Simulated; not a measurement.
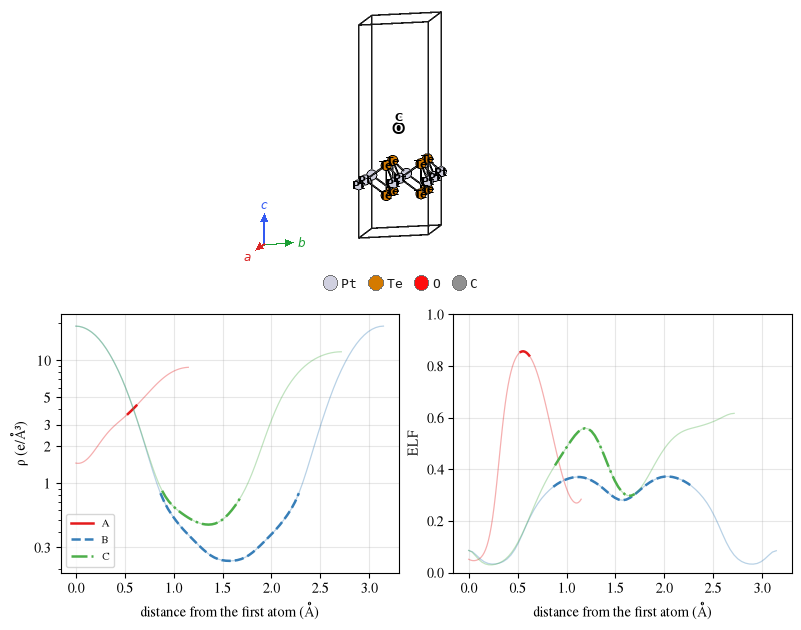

Figure 1: Te8Pt4CO (slab). Valence charge density (pseudo) and electron localisation function along straight lines between neighbouring atoms. Thin, pale parts lie inside the atomic spheres. The structure is drawn too.

Not relaxed (largest force component 1.6 eV/Å); PAW files of the earlier set (soft_1).

Theory: DFT PBE+D3(BJ), scalar-relativistic, plane waves, PAW.

In a PAW calculation such maps are meaningful between the atoms, not at the nuclei.

### Which curve belongs to which contact (C–O, Te–Pt and Te–Te)? The first atom named is at distance zero.

Curve A: C–O (1.15 Å): the density is about 4 e/Å³ at the midpoint; the ELF peaks at about 0.85 between the atoms. Curve B: Te–Te (3.15 Å): ρ is about 0.23 e/Å³ halfway; the ELF is about 0.30 at the midpoint; no localised pair shows between them. Curve C: Te–Pt (2.71 Å): ρ is about 0.46 e/Å³ halfway; the ELF is about 0.50 at the midpoint and 0.30 at its lowest between the atoms: no shared electron pair shows on this line.

A run of the PBE+D3(BJ) single point behind this (14 atoms in its input) needed 4 min of wall time on 2 threads of Arm Neoverse V1, with a peak memory of 2.8 GiB. The host was shared, and the program was a development build.
